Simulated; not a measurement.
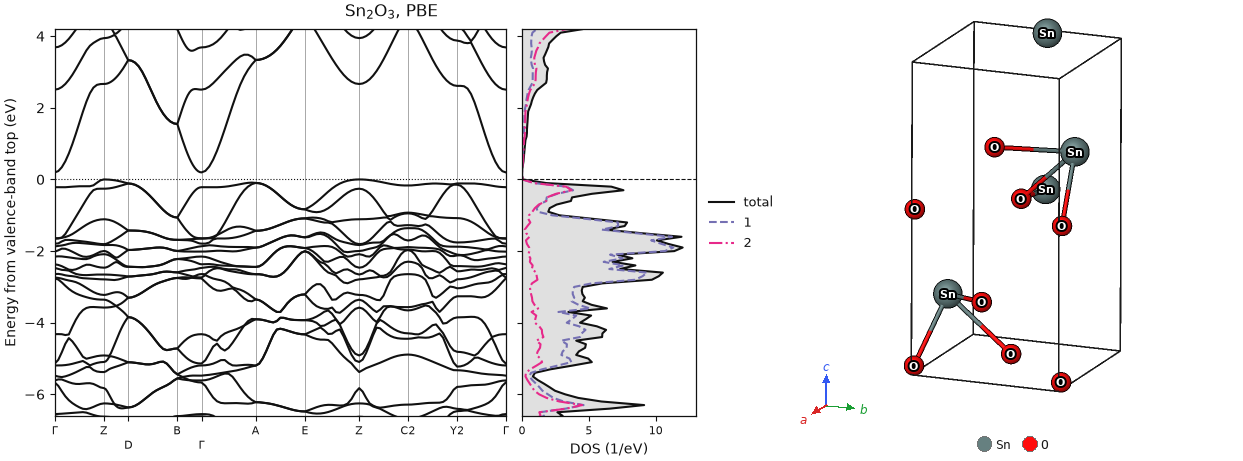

Band structure and density of states, beside the structure. Energies are counted from the top of the valence band. The path runs straight from each named point to the next. The partial curves are projected on Löwdin-orthogonalised atomic shells.

Structure: Sn₂O₃, space group Pc, 10 atoms in the cell.

DFT PBE, scalar-relativistic, plane waves, PAW, no spin polarisation, 10×10×4 k mesh.

Assign each number in the legend. The candidates: O, Sn.

1 is O; 2 is Sn.

What does the band structure say about the gap?

The material is gapped. The gap along this path is 0.20 eV and indirect, from the valence-band top at Z to the conduction-band bottom at Γ; the smallest direct gap is 0.41 eV, at Γ.

The structure is an invented one, so it need not be a known or stable phase.

The PBE single point behind this (10 atoms in its input) took 13 min of wall time on one thread of Arm Neoverse V1, with a peak memory of 1.5 GiB. The host was shared with other jobs. The program was a development build.
